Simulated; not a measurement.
System: Al (space group P6/mmm).

Method: plane-wave DFT, scalar-relativistic PAW made under PBE with cores redone for the functional, no dispersion; the given relaxed cell is scaled uniformly, energy at zero smearing counts from the unscaled cell, pressure at the given Fermi-Dirac smearing is positive in compression. All runs: no spin polarisation.

smearing width 0.1 eV.

Settings that differ: r2SCAN: wave cutoff 500 eV, k mesh 9×9×13; PBE: wave cutoff 420 eV, k mesh 9×9×12; V(given) differs: r2SCAN 16.50 Å³/atom, PBE 17.20 Å³/atom.

What does the calculation give for the energy change per atom against V/V(given), with one curve for each functional? The cases: r2SCAN; PBE.

The fitted equilibrium volumes, smallest first, are r2SCAN 16.46, PBE 17.25 Å³/atom. The fitted bulk moduli, smallest first, are PBE 67.5, r2SCAN 81.3 GPa.

r2SCAN:
| V/V(given) | energy change per atom (meV) |
| --- | --- |
| 0.88 | 73.34 |
| 0.92 | 29.51 |
| 0.96 | 6.43 |
| 1.00 | 0.00 |
| 1.04 | 6.92 |
| 1.08 | 24.53 |
| 1.12 | 50.66 |

PBE:
| V/V(given) | energy change per atom (meV) |
| --- | --- |
| 0.88 | 67.95 |
| 0.92 | 28.59 |
| 0.96 | 7.06 |
| 1.00 | 0.00 |
| 1.04 | 4.74 |
| 1.08 | 19.03 |
| 1.12 | 41.10 |

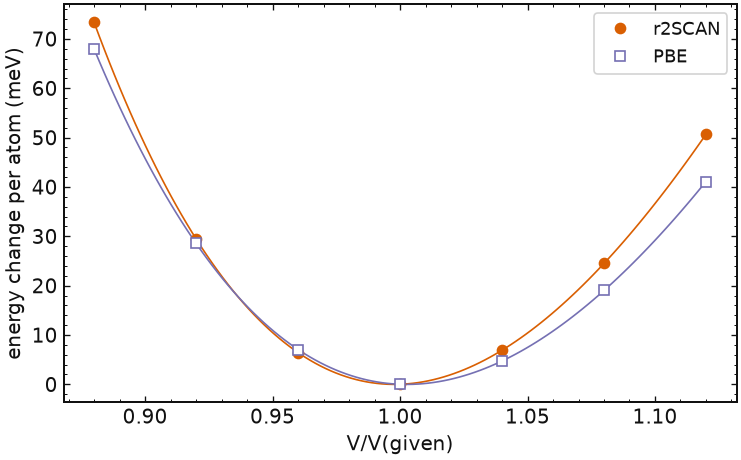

Wall time of the runs with 3 atoms in the input: PBE equation of state (7 runs), 2.3 to 5.6 s each; r2SCAN equation of state (7 runs), 7.1 to 12 s each. They ran on one thread of Intel Xeon Platinum 8259CL (Skylake/Cascade Lake). Each time covers all that its run computed. The hosts were shared, so the times are rough. The program was a development build.
